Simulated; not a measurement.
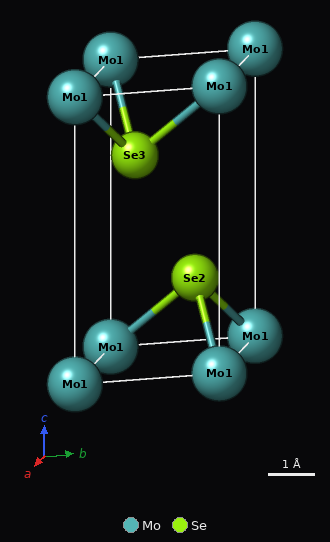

Fig. 1: The structure as given in the input (ball-and-stick view of the cell of the calculation, seen slightly off an axis; atoms are numbered from 1 in the order of the input). Near neighbours in the crystal (not all of them lie inside the picture): Mo has 6 Se at 2.54 Å; Se has 3 Mo at 2.54 Å.

# Run report: MoSe₂, single-point calculation

System: MoSe₂ (P-3m1, 3 atoms in the cell).
Method: DFT, PBE, plane waves, PAW, no spin polarisation.

The structure was built on a prototype by a generator. The geometry comes from this level: r2scan-rvv10. It belongs to a series of runs on one base structure; here: scf.occupations = cold 0.2. Figures and captions count atoms from 1; the log counts them from 0 in places.

The program's output:
```
scf.n_extra_bands = 4 over 23 filled bands (N_el = 46.0): the run solves 27 bands
Engine: dft, aarch64-unknown-linux-gnu
Pseudopotentials: kind: paw
Pseudopotential: Mo, paw, valence charge 14, recommended cutoff 420 eV (normal), Mo.paw
Pseudopotential: Se, paw, valence charge 16, recommended cutoff 420 eV (normal), Se.paw
Functional definition: PBE
  parameter kappa = 0.804
  parameter beta = 0.06672455060314922
  exchange = pbe_x(kappa = kappa, mu = beta*pi^2/3)
  correlation = pbe_c(beta = beta)
Crystal: 3 atoms, lattice volume = 61.597 Å³
Basis set: ecut = 420 eV, 1245 PW (Γ), exchange–correlation on 48×48×90 points (8 copies of the dense FFT grid, shifted against one another)
Bands: 27, of which v1, the nominal top of the filled ones, is band 23 counted from 1 (22 counted from 0)
Symmetry: 12 space group operations
Space group: P-3m1 (ITA 164), of the structure as read, at distance tolerance 3.9e-5 Å
k-points: 24 of 144
Non-local potential: Mo, projectors of the file, l = 0: 3, l = 1: 2, l = 2: 2, l = 3: 1
Non-local potential: Se, projectors of the file, l = 0: 2, l = 1: 2, l = 2: 3, l = 3: 1
PAW form: soft (Blöchl's): semilocal exchange-correlation on the pseudo side does not see the compensation charge
PAW one-centre angular grid: Mo, 590 points (default); XC on 64 Gauss nodes
PAW one-centre angular grid: Se, 590 points (default); XC on 64 Gauss nodes
Initial density: superposition of atomic densities (neutral atoms: chi_scale 0, normalization atom), corrected by the library's trained network
Initial wavefunctions: pseudopotential atomic-orbital guess
Functional: x = pbe(κ = 0.804, μ = 0.2195149727645171), c = pbe(β = 0.06672455060314922)
SCF iter   1: F=—  HF=-15895.506122 eV  |F-HF|=—  |Δ(HF+E_count)|=         —  Δρ=3.73e-3  dr2=1.07e-2  ethr=1.77e-3  ⟨swp⟩=5.0  Hψ=2347  notcnv=0
preconditioner: auto → LDOS  [metal: Δε(μ)=0.104 eV  Ē_g=7.580 eV  σ=0.200 eV  W_gap=0.35  n_scr=22 (ndim 8)  ℏωp=20.1 eV  f_vac=0.040  D(μ)=0.69/eV (n_scr^D=2)  β→1.0]
SCF iter   2: F=—  HF=-15895.508151 eV  |F-HF|=—  |Δ(HF+E_count)|=   2.03e-3  S|Δr|=    0.00e0  Δρ=2.01e-3  dr2=1.01e-2  ethr=2.32e-5  ⟨swp⟩=2.0  Hψ=1085  notcnv=0
SCF iter   3: F=—  HF=-15895.506940 eV  |F-HF|=—  |Δ(HF+E_count)|=   1.21e-3  S|Δr|=    0.00e0  Δρ=7.41e-4  dr2=1.06e-3  ethr=2.20e-5  ⟨swp⟩=2.0  Hψ=807  notcnv=0
SCF iter   4: F=—  HF=-15895.506818 eV  |F-HF|=—  |Δ(HF+E_count)|=   1.21e-4  S|Δr|=    0.00e0  Δρ=1.19e-4  dr2=1.04e-5  ethr=2.31e-6  ⟨swp⟩=2.0  Hψ=728  notcnv=0
SCF iter   5: F=—  HF=-15895.506841 eV  |F-HF|=—  |Δ(HF+E_count)|=   2.21e-5  S|Δr|=    0.00e0  Δρ=3.93e-5  dr2=9.68e-7  ethr=2.25e-8  ⟨swp⟩=2.0  Hψ=916  notcnv=0
SCF iter   6: F=-15895.506841 eV  HF=-15895.506841 eV  |F-HF|=2.41e-8  |Δ(HF+E_count)|=   1.45e-7  S|Δr|=    0.00e0  Δρ=7.23e-6  dr2=1.90e-8  ethr=2.17e-10  ⟨swp⟩=5.9  Hψ=2910  notcnv=0
SCF 1 converged in 6 iterations: F = -15895.506841 eV  dr2 = 1.90e-8
  greatest PAW one-centre occupation: 1.000 electrons in one spin orbital (limit 2), on the Se atom at site 2 (counted from 0), in its partial waves of l = 2
```

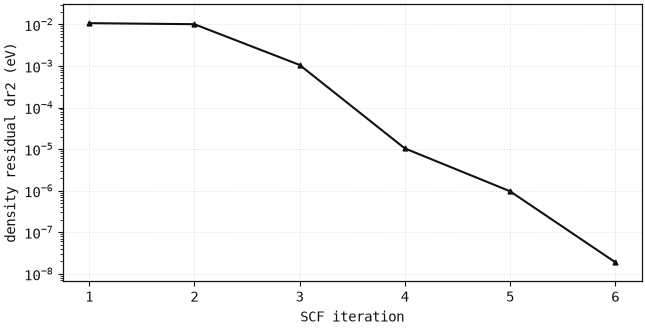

Fig. 2: Convergence of the self-consistent field: density residual dr2 against the SCF iteration. The residual falls at every step.

```
SCF converged after 6 iterations
Stability not checked: this state was not tested for a lower state beside it, because cold or Methfessel-Paxton smearing, or corrected tetrahedra, fill the levels in a way that the test cannot read (fill_not_monotonic; see scf.lower_state_search)
Free energy (F): -15895.506841 eV
Harris-Foulkes:  -15895.506841 eV  (|F-HF|=2.41e-8)
Internal energy: -15895.505749 eV  (E = F + TS)
E sigma→0 (E₀):  -15895.506477 eV
Entropy (-TS):   -0.001092 eV (-0.364 meV/atom)
Fermi energy:    12.581319 eV
Step filling:    the computed levels leave a gap of 0.0000 eV = 0.0 smearing widths at the electron count; against every level under it full and every level over it empty, smearing changes F+E_penalty+E_count by -3.375 meV and its σ→0 estimate by -3.011 meV
--- Per-component energies (eV) ---
  E_band       = -826.663930
  E_kinetic    = 678.855108
  E_local      = -5923.495977  (includes V_loc(G=0)·N_el)
  E_nonlocal   = -1047.302606
  E_hartree    = 2799.187384
  E_xc         = -392.388664
  E_vxc        = -426.067926  (∫ρ·V_xc dr)
  E_paw        = -7024.451993  (= ΣΔE_a)
  E_vpaw       = 292.972119  (= ΣTr[D̂ρ^β])
  E_aug_tail   = -0.001126  (compensation charges beyond the density's cutoff)
  E_ewald      = -4985.907876
  E_smearing   = -0.001092  (= −TS)
  E_closure    = 0.000000  (closes the sum)
  Σ components = -15895.506841   (vs F -15895.506841, Δ=0.00e0)
--- Forces (eV/Å), atoms counted from 1 ---
  atom   1  Mo     0.00000000     0.00000000     0.00000000
  atom   2  Se     0.00000000     0.00000000     0.23724325
  atom   3  Se     0.00000000    -0.00000000    -0.23724325
  max |Σ_I F_I| component: 2.78e-17 eV/Å
--- Stress (GPa, compression-positive) ---
        1.549082       0.000000       0.000000
       -0.000000       1.549082      -0.000000
       -0.000000      -0.000000       4.417998
  P = ⅓ Tr σ = 2.5054 GPa (25.054 kbar)
--- Band table (eV; the first three rows and the last of 24) ---
  k-point 0: bands = ["-49.0731", "-35.6553", "-35.6553", "-35.6551", "-35.6551", "-35.6158", "-35.6158", "-35.6156", "-35.6156", "-35.5988", "-35.5983", "-23.1536", "-23.0828", "-23.0828", "-2.5641", "-1.3335", "5.8394", "9.2792", "9.2792", "10.9958", "11.0275", "11.7233", "11.7233", "12.9755", "12.9755", "15.7096", "15.7096"]
  k-point 1: bands = ["-49.0731", "-35.6553", "-35.6553", "-35.6550", "-35.6550", "-35.6158", "-35.6158", "-35.6156", "-35.6156", "-35.5987", "-35.5983", "-23.1536", "-23.0828", "-23.0828", "-2.4502", "-1.5096", "6.2656", "9.2880", "9.2880", "9.6056", "11.7203", "11.7203", "11.8836", "12.9073", "12.9073", "15.8300", "15.8300"]
  k-point 2: bands = ["-49.0731", "-35.6553", "-35.6553", "-35.6550", "-35.6550", "-35.6158", "-35.6158", "-35.6156", "-35.6156", "-35.5985", "-35.5985", "-23.1536", "-23.0827", "-23.0827", "-2.2746", "-1.7446", "6.9248", "8.5938", "9.2970", "9.2970", "11.7173", "11.7173", "12.1348", "12.8429", "12.8429", "15.9490", "15.9490"]
  k-point 23: bands = ["-49.0477", "-35.6534", "-35.6526", "-35.6526", "-35.6524", "-35.6173", "-35.6170", "-35.6170", "-35.6156", "-35.5963", "-35.5963", "-23.2576", "-23.2576", "-23.0907", "-0.3982", "-0.3982", "7.1933", "7.1933", "7.3963", "8.5206", "8.8595", "8.8595", "12.6199", "12.6199", "13.3062", "15.9791", "15.9791"]
```

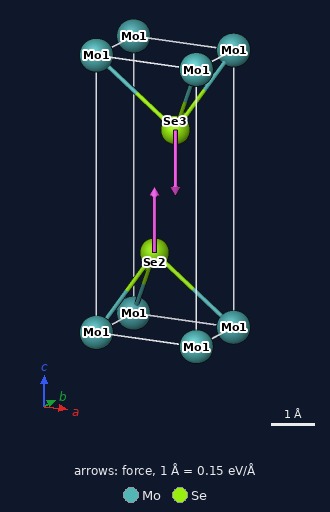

Fig. 3: Forces on the atoms as pink arrows (ball-and-stick view of the cell of the calculation, seen slightly off an axis; atoms are numbered from 1 in the order of the input). The largest act on Se2, Se3 (0.24 eV/Å). The geometry is not a stationary point of this energy.

This output came from the following input.

Input file:
```yaml
crystal:
  lattice:
    - [3.3028517916, 0.0, 0.0]
    - [-1.6514258958, 2.8603535564, 0.0]
    - [0.0, 0.0, 6.5200580427]
  atoms:
    - { symbol: Mo, position: [0.0, 0.0, 0.0] }
    - { symbol: Se, position: [0.3333333333, 0.6666666667, 0.2584225787] }
    - { symbol: Se, position: [0.6666666667, 0.3333333333, 0.7415774213] }
kpoints:
  mp_grid: { grid: [6, 6, 4] }
hamiltonian:
  xc: pbe
scf:
  occupations: { method: cold, width: 0.2 }
  n_extra_bands: 4
output:
  forces: true
  stress: true
  eigenvalues: true
```

Launched with:
```bash
dft run input.yaml --threads 4 --pin off --max-ram 3686MiB --backend cpu --events-out ev --progress --plain --runs-dir out
```

Results in brief:

```csv
quantity,value
outcome,converged
space group (tolerance 0.01 Å),P-3m1 (164)
electrons treated,46
free energy,−15895.5068 eV
Fermi energy,12.581 eV
band gap,none (metallic)
pressure,2.51 GPa
largest force (length of the vector),0.237 eV/Å
hardware,"4 threads of Arm Neoverse N1, 98 GiB of memory available, shared host"
wall time,1.2 s (CPU time 3.7 s)
peak memory,0.37 GiB
```

Notes:

Settings chosen away from the usual ones: scf.occupations = cold 0.2.
